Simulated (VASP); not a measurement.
## Energy of NiO along an even scaling of the cell

System: NiO (F-43m, 2 atoms in the cell).
Method: Kohn-Sham DFT of a periodic cell, PBE, VASP PAW PBE potentials, recommended, spin-polarised (VASP 6.6.1).

The 7 runs differ only in the geometry, by an even scaling of the cell at fixed fractional positions. The structure was built on a prototype by a generator; it need not be a known phase.

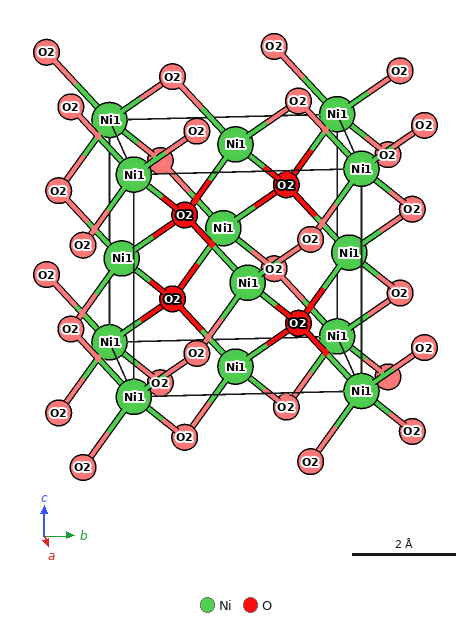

Figure 1. The structure of run 4 (ball-and-stick view of the cell 4 times as large as that of the calculation, set on its symmetry axes, seen at an oblique angle; neighbours outside the cell are drawn fainter; atoms are numbered from 1 in the order of the input).

## INCAR of run 4
```
PREC = Accurate ; ENCUT = 520
EDIFF = 1E-7 ; ISMEAR = -1
SIGMA = 0.05 ; LREAL = F
LASPH = T ; NELM = 120
ALGO = Normal ; ISIF = 2
LWAVE = F ; LCHARG = T
ISPIN = 2 ; MAGMOM = 1 0
LORBIT = 11 ; LMAXMIX = 4
GGA = PE ; LELF = T
LVHAR = T ; NBANDS = 19
```

## KPOINTS of run 4
```
regular mesh
0
Gamma
  10 10 10
```

## POSCAR of run 4
```
NiO
1.0
    0.0000000000      2.2406300000      2.2406300000
    2.2406300000      0.0000000000      2.2406300000
    2.2406300000      2.2406300000      0.0000000000
Ni O
1 1
Direct
    0.0000000000      0.0000000000      0.0000000000
    0.7500000000      0.7500000000      0.7500000000
```

Command:
```bash
cat potpaw_PBE.64/Ni/POTCAR potpaw_PBE.64/O/POTCAR > POTCAR
mpirun -np 1 vasp_std > vasp.out
```

Lattice vectors (Å) and fractional positions of run 4:
```
   0.000000    2.240630    2.240630
   2.240630    0.000000    2.240630
   2.240630    2.240630    0.000000
Ni  0.000000  0.000000  0.000000
O   0.750000  0.750000  0.750000
```

Run 5 has the same physical settings and fractional positions; its lattice vectors (Å) are:
```
   0.000000    2.255469    2.255469
   2.255469    0.000000    2.255469
   2.255469    2.255469    0.000000
```

## Results, with one run withheld

| run | volume per atom (Å³) | free energy per atom, from the lowest run given (meV) | pressure (GPa) |
| --- | --- | --- | --- |
| 1 | 10.574 | 21.83 | 10.22 |
| 2 | 10.799 | 9.84 | 6.64 |
| 3 | 11.024 | 2.71 | 3.31 |
| 4 | 11.249 | 0.00 | 0.27 |
| 5 | 11.474 | ? | ? |
| 6 | 11.699 | 6.40 | −4.99 |
| 7 | 11.924 | 14.79 | −7.25 |

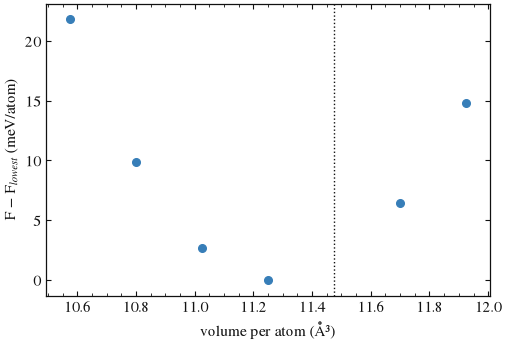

Figure 2. Free energy per atom of the runs given; the dotted line marks run 5.

What should run 5 give?

A cubic polynomial in V^(−2/3) (the Birch–Murnaghan form), fitted to the 6 runs given, misses them by at most 0.01 meV per atom. With x = V^(−2/3) − 0.19983 Å⁻², it reads F = 0.27675 + 597.68 x + 2.8438e+05 x² − 2.7866e+05 x³ (meV per atom). At run 5 it gives 1.36 meV per atom, and the run itself gives 1.35. The slope of the fit gives a pressure −dF/dV of −2.31 GPa there, and the run prints −2.50 GPa. The two needn't agree exactly: the fit is approximate, and the printed stress carries an error of its own. The fit has its minimum at 11.283 Å³ per atom, where V d²F/dV² gives 142 GPa: the bulk modulus at this level, since symmetry fixes the shape and the positions.

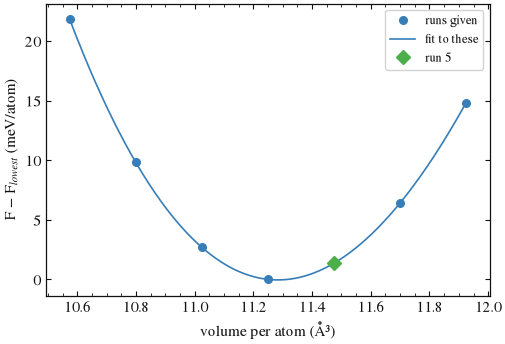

Figure 3. The fit and the withheld run.

## OSZICAR and lines of OUTCAR (run 5)
```
N       E                     dE             d eps       ncg     rms          rms(c)
DAV:   1     0.911828250540E+02    0.91183E+02   -0.69669E+03  3716   0.973E+02
DAV:   2    -0.803950583426E+01   -0.99222E+02   -0.86031E+02  3679   0.234E+02
DAV:   3    -0.142751171087E+02   -0.62356E+01   -0.59024E+01  4152   0.604E+01
DAV:   4    -0.143425241662E+02   -0.67407E-01   -0.67339E-01  3929   0.609E+00
DAV:   5    -0.143437833056E+02   -0.12591E-02   -0.12590E-02  3992   0.855E-01    0.173E+01
DAV:   6    -0.139263370900E+02    0.41745E+00   -0.21515E+01  4179   0.730E+01    0.237E+01
DAV:   7    -0.116323279637E+02    0.22940E+01   -0.10284E+01  4145   0.611E+01    0.691E+00
DAV:   8    -0.116086154868E+02    0.23712E-01   -0.34060E-01  4368   0.679E+00    0.353E+00
DAV:   9    -0.115977391060E+02    0.10876E-01   -0.78528E-02  4969   0.432E+00    0.140E+00
DAV:  10    -0.116005594344E+02   -0.28203E-02   -0.10893E-02  4496   0.150E+00    0.526E-01
DAV:  11    -0.115991016234E+02    0.14578E-02   -0.81028E-03  4677   0.158E+00    0.145E-01
DAV:  12    -0.115991865305E+02   -0.84907E-04   -0.91663E-04  3871   0.297E-01    0.570E-02
DAV:  13    -0.115992027361E+02   -0.16206E-04   -0.15419E-04  4319   0.116E-01    0.329E-02
DAV:  14    -0.115992070586E+02   -0.43224E-05   -0.29182E-05  4367   0.710E-02    0.146E-02
DAV:  15    -0.115992095086E+02   -0.24500E-05   -0.72111E-06  3941   0.236E-02    0.152E-02
DAV:  16    -0.115992090074E+02    0.50119E-06   -0.26463E-06  4401   0.263E-02    0.261E-03
DAV:  17    -0.115992089403E+02    0.67129E-07   -0.44307E-07  3760   0.652E-03
   1 F= -.11599209E+02 E0= -.11591531E+02  d E =-.153568E-01  mag=     1.9372
[... from OUTCAR:]
  free energy    TOTEN  =       -11.59920894 eV
  energy without entropy =      -11.58385216  energy(sigma->0) =      -11.59153055
 E-fermi :   5.3605     XC(G=0): -11.1259     alpha+bet :-11.0685
  free  energy   TOTEN  =       -11.5992089403 eV
  energy  without entropy=      -11.5838521578  energy(sigma->0) =      -11.59153055
```

Wall-clock times with 2 atoms in the input: PBE equation of state (6 runs), 26 to 35 s each; PBE single point, 31 s. They ran on one MPI rank of AMD EPYC 9R45 (Zen 5). This isn't a like-for-like benchmark. The hosts were shared with other jobs, which can slow a run.
